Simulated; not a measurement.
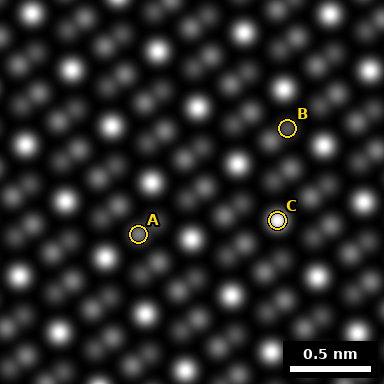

Z-contrast image of ThGe₂Pd₂ (I4/mmm, No. 139) along [100]. Simulated incoherent Z contrast: every atom adds Z^1.7 spread by a probe of 0.92 Å full width; channelling and multiple scattering are left out. The display is stretched by a gamma of 0.65; percentages refer to the linear signal. Structure used: coordinates from a relaxation at fixed volume with DFT PBE, scalar-relativistic, plane waves, PAW.

```
Th Pd Ge
1.0
     4.34670    0.00000    0.00000
     0.00000    4.34670    0.00000
     0.00000    0.00000   10.18314
Th Pd Ge
2 4 4
Direct
  0.00000 0.00000 0.00000
  0.50000 0.50000 0.50000
  0.00000 0.50000 0.25000
  0.50000 0.00000 0.25000
  0.50000 0.00000 0.75000
  0.00000 0.50000 0.75000
  0.00000 0.00000 0.37836
  0.50000 0.50000 0.12164
  0.50000 0.50000 0.87836
  0.00000 0.00000 0.62164
```

> Which atoms make up the marked columns?

A: Pd (1 Pd per 4.35 Å along the beam; about 30 % of the brightest peak). B: Ge (1 Ge per 4.35 Å along the beam; about 15 % of the brightest peak). C: Th (1 Th per 4.35 Å along the beam; the brightest kind). Brightness is counted from the darkest point of the image.

The PBE fixed-volume relaxation behind this (5 atoms in its input) took 14 s of wall time on 8 threads of Intel Xeon Platinum 8259CL (Skylake/Cascade Lake), with a peak memory of 0.8 GiB. The host was shared, so the time is rough. The program was a development build.
